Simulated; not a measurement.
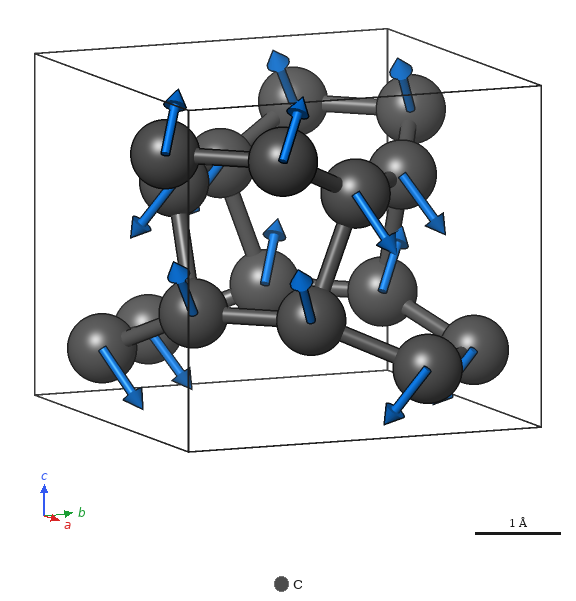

This is a relaxation of solid C (a generated structure, set up in I-42m) (coarse preliminary run). The starting structure is drawn; blue arrows show the displacements (the part carried along by the change of the cell is left out), magnified 30 times.

Style: ball-and-stick. Shown: the conventional cell (2 times the calculation's cell), slightly off an axis. Lengths and directions refer to the drawn axes.

Level of theory: DFT PBE, scalar-relativistic, plane waves, PAW.

Input file:
```yaml
crystal:
  lattice:
    - [-2.28127945, 2.28127945, 2.05004209]
    - [2.28127945, -2.28127945, 2.05004209]
    - [2.28127945, 2.28127945, -2.05004209]
  atoms:
    - { symbol: C, position: [0.75543277, 0.11319686, 0.23211063] }
    - { symbol: C, position: [0.88108623, 0.52332214, 0.76788937] }
    - { symbol: C, position: [0.11319686, 0.75543277, 0.23211063] }
    - { symbol: C, position: [0.47667786, 0.24456723, 0.3577641] }
    - { symbol: C, position: [0.88680314, 0.11891377, 0.6422359] }
    - { symbol: C, position: [0.52332214, 0.88108623, 0.76788937] }
    - { symbol: C, position: [0.24456723, 0.47667786, 0.3577641] }
    - { symbol: C, position: [0.11891377, 0.88680314, 0.6422359] }
basis:
  ecutwfc: 420
kpoints:
  mp_grid: { grid: [6, 6, 6] }
hamiltonian:
  xc: pbe
scf:
  occupations: { method: gaussian, width: 0.1 }
  lower_state_search: "off"
output:
  forces: true
  stress: true
  eigenvalues: true
relax:
  adjacent_minimum: "off"
  f_tol: 0.04
  max_steps: 70
  cell: { stress_tol: 0.4 }
```

Launched with:
```bash
dft run input.yaml --threads 1 --pin off --max-ram 2560MiB --backend cpu --events-out ev --progress --plain --runs-dir out
```

> What did the optimiser do to the structure, and how much energy did it gain?

The largest moves relative to the cell, 0.030 Å, are those of 8 atoms (C1, C2, C3, C4 and others). C1 goes along [1 −1 2]. Cell: a = b 4.563 → 4.812 Å (+5.5 %), c 4.100 → 4.306 Å (+5.0 %). Volume +16.8 %. Some distances before and after: C1–C4 1.493 → 1.579 Å, C1–C6 1.498 → 1.583 Å, C1–C7 1.597 → 1.643 Å. The space group stays I-42m (No. 121). Over 5 accepted moves (8 points after the start) the energy falls by 1.468 eV per cell of the calculation. Largest force component: 0.71 eV/Å at the start, 0.0095 eV/Å at the end. Pressure: 71.67 GPa at the start and 0.08 GPa at the end. The line search rejected the trial step at point 3 of the run, counted from 0. The SCF was repeated twice at an unchanged geometry on a basis and grid sized afresh for the cell, which shifted the energy by 79.2 meV per cell of the calculation at most. The run took 23 s on 1 thread of AMD EPYC 7B13 (Zen 3) (shared host), peak memory 0.39 GiB.
